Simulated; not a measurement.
**Run report: MoSe2, single-point calculation (part 1 of 2)**

The run: single-point calculation of MoSe2 (R3m, 3 atoms in the cell). Method and program: DFT, HSE06, plane waves, PAW, no spin polarisation (unnamed code).

The structure was built on a prototype by a generator. The geometry comes from this level: r2scan-rvv10. Figures and captions count atoms from 1; the log counts them from 0 in places.

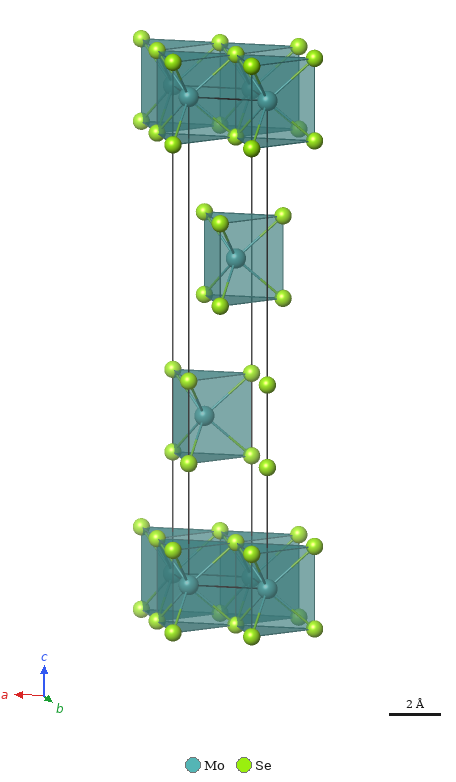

Figure 1. The structure as given in the input (polyhedral view of the cell 3 times as large as that of the calculation, set on its symmetry axes, seen at an oblique angle; polyhedra are completed across the faces of the cell).

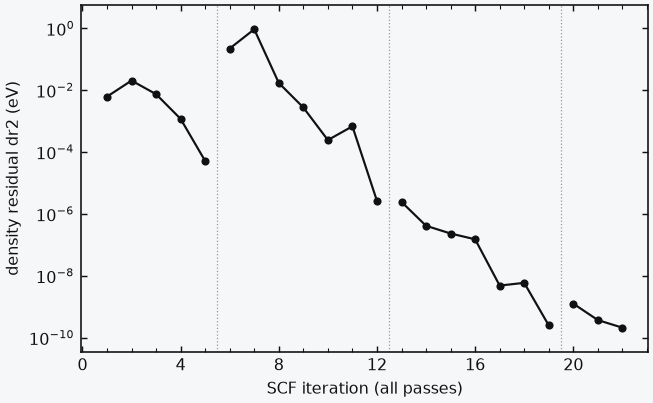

Figure 2. Convergence of the self-consistent field: density residual dr2 against the SCF iteration. The run starts with a semilocal functional; after that each stretch between dotted lines is one SCF of the hybrid functional between two exact rebuilds of the exchange operator by the outer loop. Early passes are stopped at a loose threshold. The passes take 5, 7, 7 and 3 iterations.

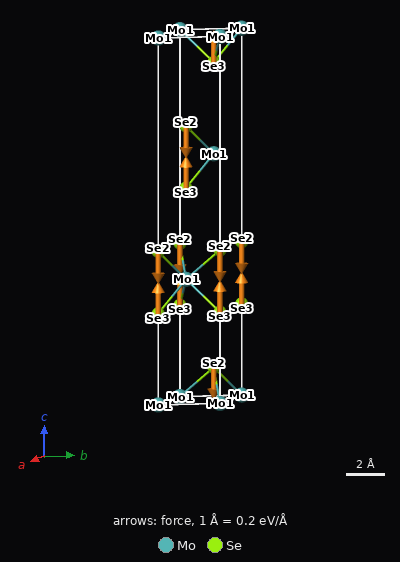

Figure 3. Forces on the atoms as orange arrows (ball-and-stick view of the cell 3 times as large as that of the calculation, set on its symmetry axes, seen slightly off an axis; atoms are numbered from 1 in the order of the input); the smallest are left out. The largest act on Se2, Se3 (0.35 eV/Å). The geometry is not a stationary point of this energy.

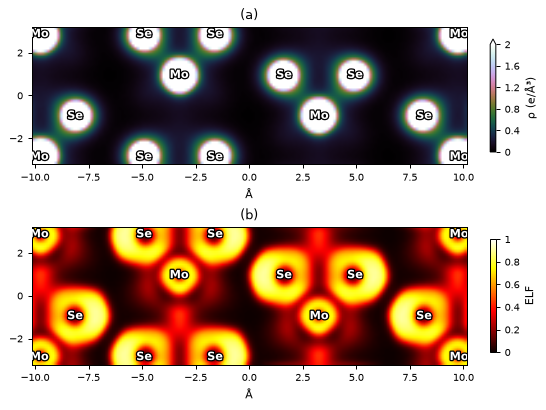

Figure 4. (a) valence pseudo-density; (b) ELF on the (110) plane of the conventional cell. Atoms in the plane: Mo and Se. Mo–Se (2.53 Å): ρ is about 0.54 e/Å³ halfway; the ELF is about 0.50 at the midpoint. Away from the nuclei the density in this plane falls to 0.01 e/Å³ at its lowest. The strong features right at Mo lie inside the PAW spheres (semicore, d or f shells) and say nothing about bonding. Core electrons are frozen (PAW), so the fields are smoothed inside the atomic spheres.

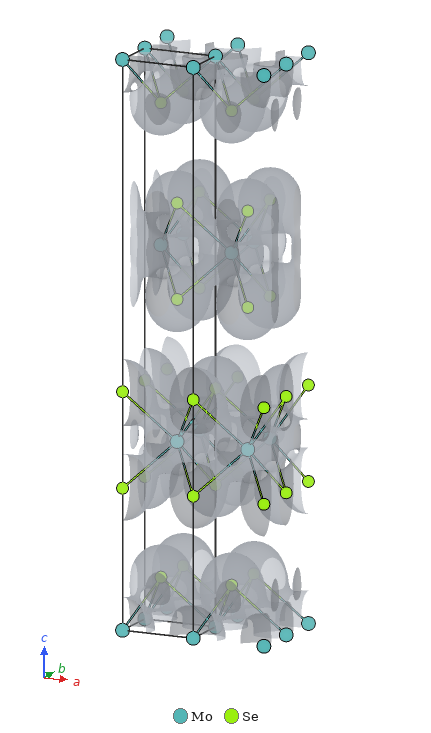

Figure 5. Isosurface of the valence charge density (pseudo) at 0.4 e/Å³ (grey), seen slightly off an axis. Sticks mark near contacts. The outline is the cell set on symmetry axes. At this value the density is joined into sheets; it holds about 85 % of the electrons treated as valence (semicore included). On the grid the lowest density along these lines, outside the cores, is 0.54 e/Å³ (Mo–Se, 2.53 Å).

These pictures come from the run below.

Input file
```yaml
crystal:
  lattice:
    - [1.6541560049, 0.9550274147, 6.5331238238]
    - [-1.6541560049, 0.9550274147, 6.5331238238]
    - [0.0, -1.9100548294, 6.5331238238]
  atoms:
    - { symbol: Mo, position: [-2.18108e-05, -2.18108e-05, -2.18108e-05] }
    - { symbol: Se, position: [0.41782925, 0.41782925, 0.41782925] }
    - { symbol: Se, position: [0.2488592274, 0.2488592274, 0.2488592274] }
kpoints:
  mp_grid: { grid: [6, 6, 6] }
  band_path:
    path:
      - [0.0, 0.0, 0.0]
      - [-0.5, -0.5, -0.5]
      - [-0.5, -0.1809128536, -0.8190871464]
      - [-0.1809128536, 0.1809128536, -0.5]
      - [0.0, 0.0, -0.5]
      - [0.0, 0.3404564268, -0.3404564268]
      - [-0.3404564268, 0.0, -0.6595435732]
      - [-0.5, 0.0, -0.5]
      - [0.0, 0.1875, -0.1875]
      - [-0.1628215682, 0.1628215682, -0.5]
    npoints: 1
hamiltonian:
  xc: hse06
scf:
  occupations: { method: fixed }
  n_extra_bands: 4
output:
  forces: true
  stress: true
  eigenvalues: true
  write_density: true
  write_potential: true
  elf: true
  volumetric_format: npy
```

Command:
```bash
dft run input.yaml --threads 4 --pin off --max-ram 5529MiB --backend cpu --events-out ev --progress --plain --runs-dir out
```

Output
```
Warning: output.stress: scf.convergence.dr2_threshold = 1e-7 eV (the SCF's general default) is looser than the 3e-10 eV advised for a printed stress (1e-10 eV for each atom of the cell: 3). What an SCF threshold leaves in a stress goes as its square root, and in the free energy as the threshold itself, and one threshold admits the most on a small cell: of the crystals measured, under no hybrid functional and no lock of the moments, on runs that ended without the residual-converged pass, on stresses that held no estimate of that error, the worst erred by over 100 MPa in a component at 1e-7 eV an atom and by under 5 at 1e-10. Set scf.convergence.dr2_threshold to 3e-10 eV or tighter. The threshold is an SCF's pass mark: one that does not reach it within its budget of iterations ends unconverged, or closes short of it on a stop that the run arms, and scf.convergence.dr2_threshold's page says what that costs each kind of run
Warning: output.stress: scf.exx.energy_threshold = 1e-6 eV is looser than the 3e-8 eV advised for a stress under a hybrid functional (1e-8 eV for each atom of the cell: 3). Every SCF of the exchange loop can meet its threshold on dr2 while the loop round them stops early: no threshold on dr2 bounds what that leaves in the stress. Set scf.exx.energy_threshold to 3e-8 eV or tighter. The threshold is the loop's pass mark: a loop that does not reach it within its budget of cycles ends unconverged, and scf.exx.energy_threshold's page has the law
basis.fft_grid_basis auto: the FFT boxes are laid along the combinations [[1, -1, 0], [0, 1, 0], [0, -1, 1]] of the cell's own vectors, 3.308, 6.807 and 3.308 Å long. The dense box has 24×48×24 points. Along the cell's own vectors, as sized, it would have 48×48×48, 4.00 times as many. Of the 6 symmetry operations that the crystal satisfies within crystal.symmetry.tolerance (time reversal apart; of a slab, those that keep its plane) the dense box along the cell's own vectors carries 6, and the one as laid loses 4 of those. basis.fft_grid_basis: typed keeps the cell's own vectors: state it where this run's energies or levels are differenced outside the engine with another run's, or held beside a run that keeps those vectors. Those combinations have planes normal to reciprocal vector 3, as the cell's own vectors have. Each planar average written beside output.write_density, output.write_potential has a row for each plane of the box: 24. The volumetric files lie along those combinations, not along the cell's own vectors: a cube or XSF file states them, and fields.json those of NumPy files.
scf.n_extra_bands = 4 over 23 filled bands (N_el = 46.0): the run solves 27 bands
Engine: dft, aarch64-unknown-linux-gnu
Pseudopotentials: kind: paw
Pseudopotential: Mo, paw, valence charge 14, recommended cutoff 420 eV (normal), Mo.paw
Pseudopotential: Se, paw, valence charge 16, recommended cutoff 420 eV (normal), Se.paw
Functional definition: HSE06
  parameter a = 0.25
  parameter omega = 0.11/bohr
  exchange = pbe_x - a*pbe_x_sr(omega) + a*exact_x_sr(omega)
  correlation = pbe_c
davidson cushion auto → on  (no smearing: the cushion is to keep the highest requested band from converging to the state above it; pin scf.eigensolver.cushion to override)
Crystal: 3 atoms, lattice volume = 61.925 Å³
Basis set: ecut = 420 eV, 1239 PW (Γ), FFT grids on a1−a2, a2, −a2+a3, exchange–correlation on 48×96×48 points (8 copies of the dense FFT grid, shifted against one another)
Bands: 27, of which v1, the nominal top of the filled ones, is band 23 counted from 1 (22 counted from 0)
Symmetry: 6 space group operations
Space group: R3m (ITA 160), of the structure as read, at distance tolerance 4.0e-5 Å
k-points: 32 of 216 (time reversal used)
Non-local potential: Mo, projectors of the file, l = 0: 3, l = 1: 2, l = 2: 2, l = 3: 1
Non-local potential: Se, projectors of the file, l = 0: 2, l = 1: 2, l = 2: 3, l = 3: 1
PAW form: soft (Blöchl's): semilocal exchange-correlation on the pseudo side does not see the compensation charge
PAW frozen core: Mo, regenerated for the run's functional, and the local potential with it (the file was generated under x = pbe(κ = 0.804, μ = 0.2195149727645171), c = pbe(β = 0.06672455060314922))
PAW frozen core: Se, regenerated for the run's functional, and the local potential with it (the file was generated under x = pbe(κ = 0.804, μ = 0.2195149727645171), c = pbe(β = 0.06672455060314922))
PAW one-centre angular grid: Mo, 590 points (default); XC on 64 Gauss nodes
PAW one-centre angular grid: Se, 590 points (default); XC on 64 Gauss nodes
Initial density: superposition of atomic densities (neutral atoms: chi_scale 0, normalization atom), corrected by the library's trained network
Initial wavefunctions: pseudopotential atomic-orbital guess
Functional: x = pbe(κ = 0.804, μ = 0.2195149727645171), c = pbe(β = 0.06672455060314922), warm-up for x = pbe(κ = 0.804, μ = 0.2195149727645171) + 0.25 (exact − pbe) at short range (hse, ω = 0.20786987370883472 Å⁻¹), c = pbe(β = 0.06672455060314922); HSE06 as pw.x's `hse` composes it (authors' and Libxc's form: `xc: wpbeh`)
```

Timing: the HSE06 single point behind this (3 atoms in its input) took 1.7 min (wall time) on 4 threads of Arm Neoverse V2, with a peak memory of 2.8 GiB. The host was shared with other jobs. The unnamed code was a development build.
